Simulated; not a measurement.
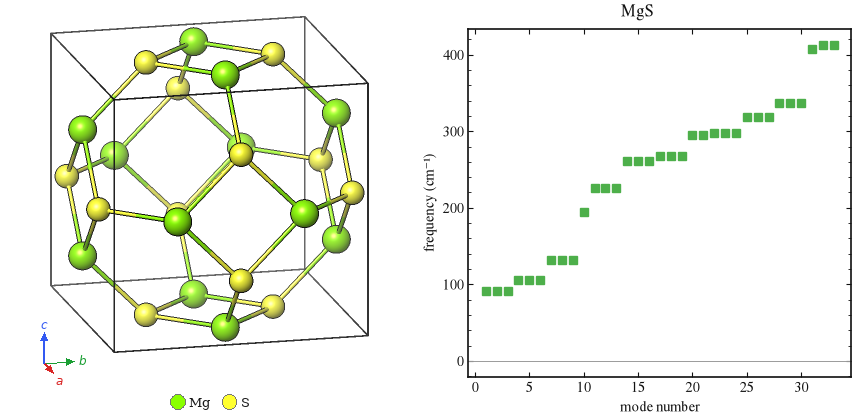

The plot gives the computed zone-centre optical phonon frequencies (the three acoustic modes are left out) for MgS, space group Pm-3n (No. 223) (cell built by us, not taken from a database). The conventional cell is drawn beside the plot.

Structure:
```
CELL_PARAMETERS angstrom
6.98516 0.00000 0.00000
0.00000 6.98516 0.00000
0.00000 0.00000 6.98516
ATOMIC_POSITIONS crystal
Mg 0.50000 0.00000 0.75000
Mg 0.75000 0.50000 0.00000
Mg 0.00000 0.75000 0.50000
Mg 0.50000 0.00000 0.25000
Mg 0.25000 0.50000 0.00000
Mg 0.00000 0.25000 0.50000
S 0.00000 0.50000 0.75000
S 0.75000 0.00000 0.50000
S 0.50000 0.75000 0.00000
S 0.00000 0.50000 0.25000
S 0.25000 0.00000 0.50000
S 0.50000 0.25000 0.00000
```

Computed with an electronic-structure code: harmonic phonon frequencies at the zone centre with atoms at rest in the given cell, without the long-range term of polar modes, the three translations left out, imaginary frequencies are negative; plane waves with PAW datasets, Γ-centred k mesh. Level: PBE, no spin polarisation.

wave cutoff 420 eV; k mesh 4×4×4; occupations fixed; pressure 0 GPa; phonon method linear response.

Question: Is the structure dynamically stable by these modes?

Answer: No frequency is imaginary, so the structure is stable to these displacements (zone-boundary modes weren't tested here).

Question: What is the highest frequency?

Answer: The highest mode lies at 413.1 cm⁻¹ (without the field of polar modes).

Limits of the calculation: response not fully shown to be converged on the k mesh.

The computed values:

| frequency (cm⁻¹) |
| --- |
| 90.8 |
| 90.8 |
| 90.8 |
| 105.3 |
| 105.3 |
| 105.3 |
| 132.3 |
| 132.3 |
| 132.3 |
| 194.5 |
| 225.8 |
| 225.8 |
| 225.8 |
| 260.7 |
| 260.7 |
| 260.7 |
| 267.7 |
| 267.7 |
| 267.7 |
| 294.8 |
| 294.8 |
| 297.5 |
| 297.5 |
| 297.5 |
| 319.1 |
| 319.1 |
| 319.1 |
| 337.0 |
| 337.0 |
| 337.0 |
| 406.8 |
| 413.1 |
| 413.1 |

Cost: the PBE phonon run behind this took 15 min (wall time) on one thread of Arm Neoverse V1, with a peak memory of 2.1 GiB. The command was `dft run input.yaml --threads 1 --pin off --max-ram 2560MiB --backend cpu --events-out ev --progress --plain --runs-dir out`. The host was shared, so the time is rough. The program was a development build.
